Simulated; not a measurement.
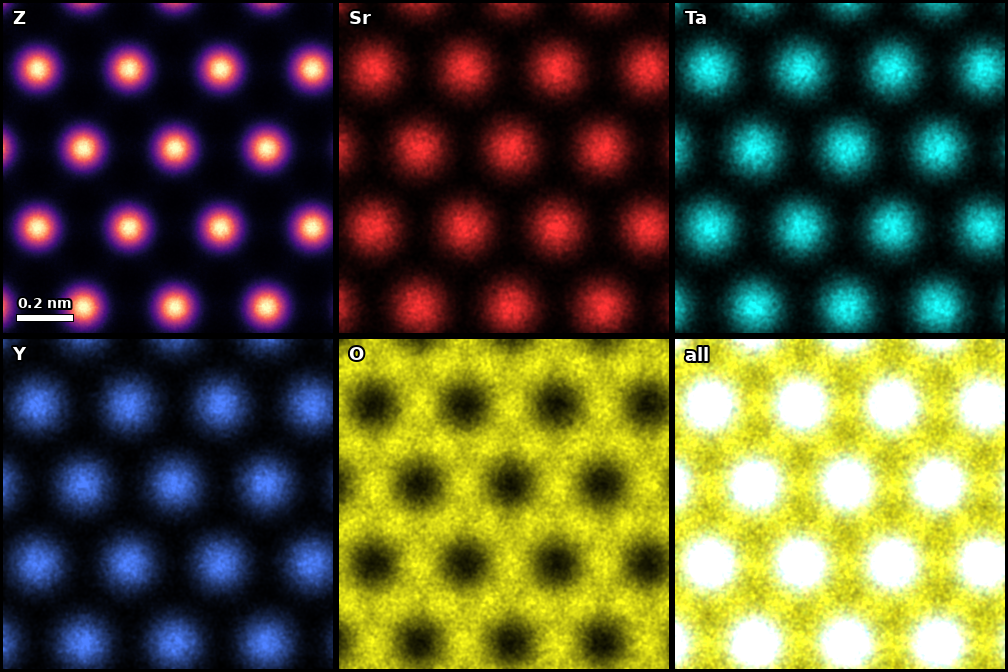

A crystal along [111]. Panel Z: Simulated incoherent Z contrast: every atom adds Z^1.6 spread by a probe of 1.12 Å full width; channelling and multiple scattering are left out. Shot noise was added. The other panels are simulated element maps (the number of atoms of one element along the beam, blurred by 1.5 Å, with counting noise; each on its own scale, no channelling); the last overlays them.

Describe the distribution of the elements over the columns.

The projected cell (3.33 × 3.33 Å, 120°) holds 4 columns: 3 of O and 1 of Ta + Y + 2 Sr. Columns shared by several elements: Ta + Y + 2 Sr. The brightest columns of the Z-contrast image hold Ta + Y + 2 Sr.

The crystal is Sr2YTaO6 (Fm-3m, No. 225). Atomic positions: the end point of a relaxation (final pressure about 15 GPa) with DFT, PAW plane waves, pbe; the starting structure was generated, so it need not be a known form of this composition.

Timing: the run behind this (10 atoms in its input) took 60 s (wall time) on 2 threads of Intel Xeon Platinum 8375C (Ice Lake), with a peak memory of 0.57 GiB. The host was shared, so the time is rough. The program was a development build.
